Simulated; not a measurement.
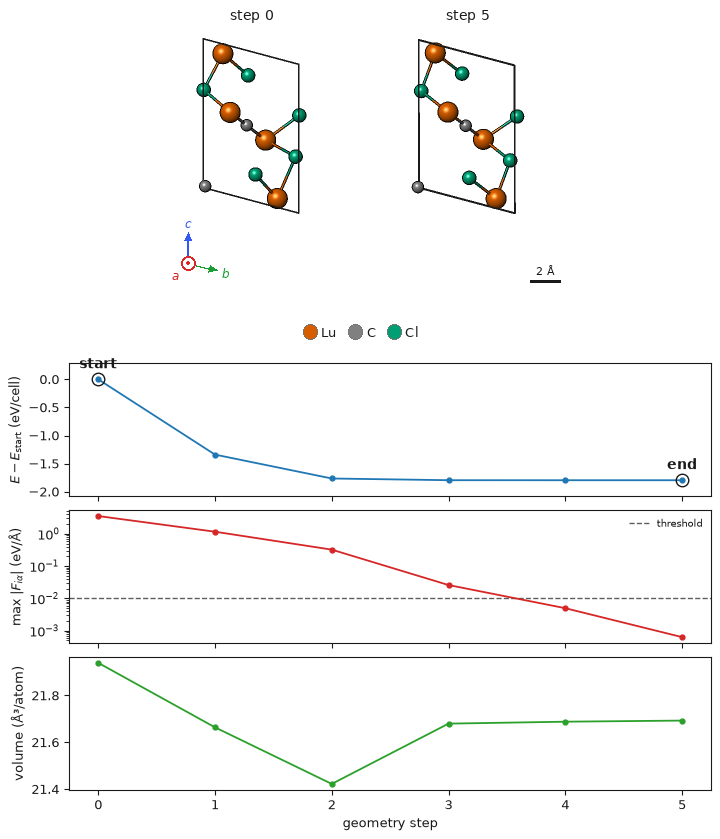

First and last geometry of a relaxation of crystalline Lu2CCl2 (built on the Y2TeS2-71 type type), with the history of the run. The picture is a ball-and-stick view of the cell of the calculation, reduced to other axes, seen along the a axis. Lengths and directions refer to the drawn axes.

Case: shaken.

All numbers below come from an electronic-structure code, DFT, PBEsol, plane waves, PAW. (plane-wave cutoff 420 eV; k-point mesh 6 × 6 × 6; occupations fermi dirac; smearing width 0.05 eV; no spin polarisation; cell and atoms relaxed; force threshold 0.01 eV/Å; at most 120 steps)

### Read the history and describe the run.

The run was cut off at its time limit before it had confirmed the relaxation, so the last structure need not be the relaxed one. The energy falls by 1.796 eV per cell of the calculation in 5 geometry steps. The largest force component goes from 3.6 to 0.00064 eV/Å. Pressure: −0.83 GPa at the start and 0.00 GPa at the end. A Cl atom moves most relative to the cell: 0.29 Å roughly along [−3 −1 −1]. By element the largest moves are Cl 0.29 Å, C 0.26 Å, Lu 0.25 Å. The drawn cell changes as follows: a 3.429 → 3.414 Å (−0.4 %), b 6.851 → 6.864 Å (+0.2 %), c 10.101 → 10.050 Å (−0.5 %), β 98.9° → 99.8°; the volume changes by −1.1 %. Among the contacts that change: Lu–Lu 3.401 → 3.011 Å, Cl–Lu 3.081 → 2.725 Å, Cl–Lu 2.383 → 2.725 Å, Cl–Lu 2.407 → 2.725 Å. Among the angles between lasting bonds that change: Cl–Lu–Cl 89.8° → 75.8°, Lu–Cl–Lu 90.2° → 104.1°, Cl–Lu–Cl 158.0° → 144.4°. The space group (tolerance 0.01 Å) goes from P1 (No. 1) to Immm (No. 71).

Run time: the PBEsol relaxation behind this (10 atoms in its input) was stopped at its time limit after 25 min of wall time on 2 threads of Intel Xeon at 2.5 GHz (Skylake/Cascade Lake), with a peak memory of 1.7 GiB. Launch command: `dft run input.yaml --threads 2 --pin off --max-ram 2211MiB --backend cpu --events-out ev --progress --plain --runs-dir out`. The host was shared, so the time is rough. The program was a development build.
